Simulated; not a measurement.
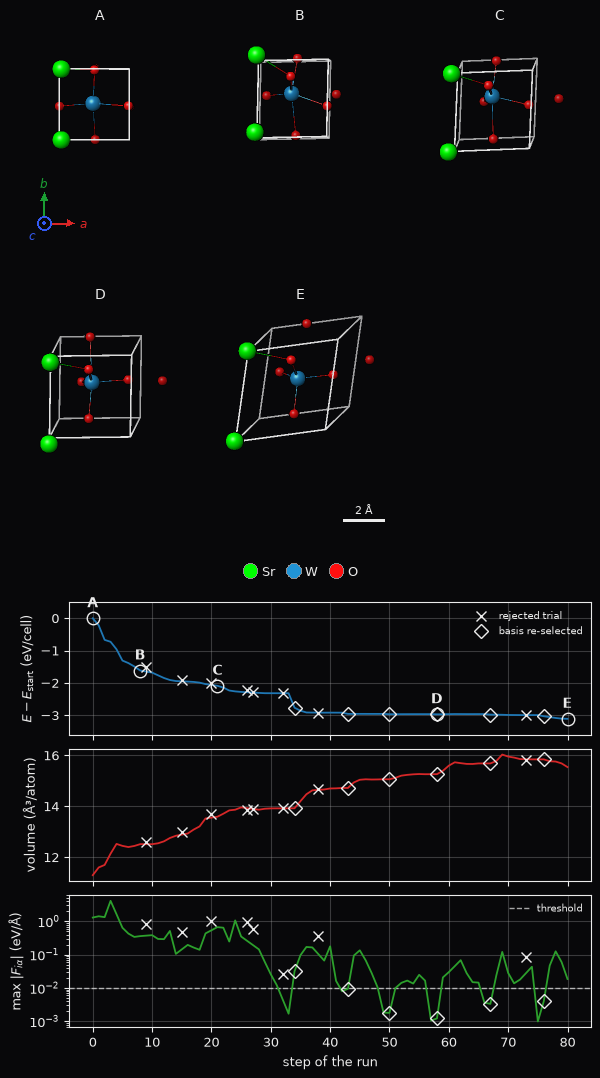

Frames of a relaxation of solid SrWO4 (built on the NaHoF4-123 type type), marked on the history of the run. Style: ball-and-stick. Shown: the cell of the calculation, reduced to other axes, along the c axis. Lengths and directions refer to the drawn axes.

Case: shaken.

Computed with an electronic-structure code, DFT, PBEsol, plane waves, PAW. Settings: plane-wave cutoff 420 eV; k-point mesh 6 × 6 × 4; occupations fermi dirac; smearing width 0.05 eV; no spin polarisation; cell and atoms relaxed; force threshold 0.01 eV/Å; at most 120 steps.

What happens along the run?

The run was cut off at its time limit before the relaxation converged, so the last structure is only a point on the way. The largest move relative to the cell is that of an O atom, 1.47 Å along [3 1 −2]. By element the largest moves are O 1.47 Å, Sr 0.22 Å, W 0.03 Å. The drawn cell changes as follows: a 3.438 → 4.512 Å (+31.2 %), b 3.475 → 4.537 Å (+30.5 %), c 5.674 → 5.442 Å (−4.1 %), α 90.9° → 112.9°, β 90.1° → 112.9°, γ 90.1° → 73.1°; the volume changes by +37.6 %. Some distances before and after: O–W 2.123 → 4.287 Å, O–W 2.163 → 4.298 Å, O–Sr 2.318 → 3.950 Å, O–Sr 4.417 → 2.871 Å. New near contacts form, among them: O–Sr (4.25 → 2.88 Å), O–Sr (4.42 → 2.87 Å). Near contacts open, among them: O–Sr (2.32 → 3.95 Å), O–Sr (2.53 → 3.92 Å), O–W (2.05 → 2.76 Å), O–W (2.07 → 2.74 Å). Among the angles between lasting bonds that change: O–W–O 174.5° → 110.2°, O–W–O 172.6° → 109.7°, Sr–O–Sr 87.7° → 131.8°. The space group stays P1 (No. 1). The energy falls by 3.108 eV per cell of the calculation in 66 accepted moves (80 points after the start). The largest force component goes from 1.3 to 0.019 eV/Å. Pressure: 4.56 GPa at the start and 0.07 GPa at the end. The line search rejected the trial steps at points 9, 15, 20, 26, 27, 32, 38, 73 of the run, counted from 0. The SCF was repeated 6 times at an unchanged geometry on a basis and grid sized afresh for the cell, which shifted the energy by 0.448 eV per cell of the calculation at most. Cost: 25 min on 2 threads of AMD EPYC 7571 (shared host), peak memory 0.53 GiB. Energy changes below include the shifts from bases selected anew. From step 0 to 8: an O atom moves most (0.86 Å), volume +10.8 %, energy −1.614 eV per cell of the calculation. From step 8 to 21: an O atom moves most (0.91 Å), volume +8.6 %, energy −0.473 eV per cell of the calculation. From step 21 to 58: Sr and O atoms move most (0.44 Å), volume +12.3 %, energy −0.882 eV per cell of the calculation. From step 58 to 80: the Sr atom moves most (0.46 Å), volume +1.8 %, energy −0.140 eV per cell of the calculation.

```
step  E − E(0), meV/atom  largest force component, eV/Å  pressure, GPa  volume, Å³/atom                      note
   0                0.00                         1.3027           4.56           11.298                          
   1              -36.06                         1.4229          -0.80           11.600                          
   2             -111.06                         1.3393           5.70           11.699                          
   3             -120.98                         4.1345           8.02           12.142                          
   4             -159.53                         1.6397          -7.68           12.525                          
   5             -217.73                         0.6433          -1.61           12.448                          
   6             -230.64                         0.4308           0.54           12.401                          
   7             -248.16                         0.3416           0.73           12.444                          
   8             -269.00                         0.3612          -1.03           12.516                          
   9             -250.01                         0.8313          -1.46           12.591                  rejected
  10             -279.84                         0.3854          -0.42           12.514                          
  14             -323.25                         0.1056           0.01           12.845                          
  17             -327.88                         0.1640          -0.12           13.087                          
  21             -347.79                         0.6719          -0.26           13.592                          
  25             -379.38                         0.3512          -1.26           13.959                          
  28             -384.41                         0.1443           0.18           13.869                          
  32             -386.04                         0.0272           0.04           13.925                  rejected
  36             -485.33                         0.1707           0.93           14.476                          
  39             -486.22                         0.0666          -0.02           14.663                          
  43             -492.67                         0.0095           0.62           14.722  same geometry, new basis
  47             -492.68                         0.0280          -0.01           15.054                          
  51             -494.27                         0.0100           0.00           15.122                          
  54             -493.88                         0.0136           0.03           15.258                          
  58             -494.79                         0.0012           0.03           15.264  same geometry, new basis
  62             -493.52                         0.0686          -0.11           15.697                          
  65             -493.60                         0.0145          -0.04           15.686                          
  69             -497.14                         0.1213           0.24           16.035                          
  73             -498.77                         0.0829           0.05           15.840                  rejected
  76             -504.83                         0.0040           0.48           15.846  same geometry, new basis
  80             -518.05                         0.0186           0.07           15.542
```
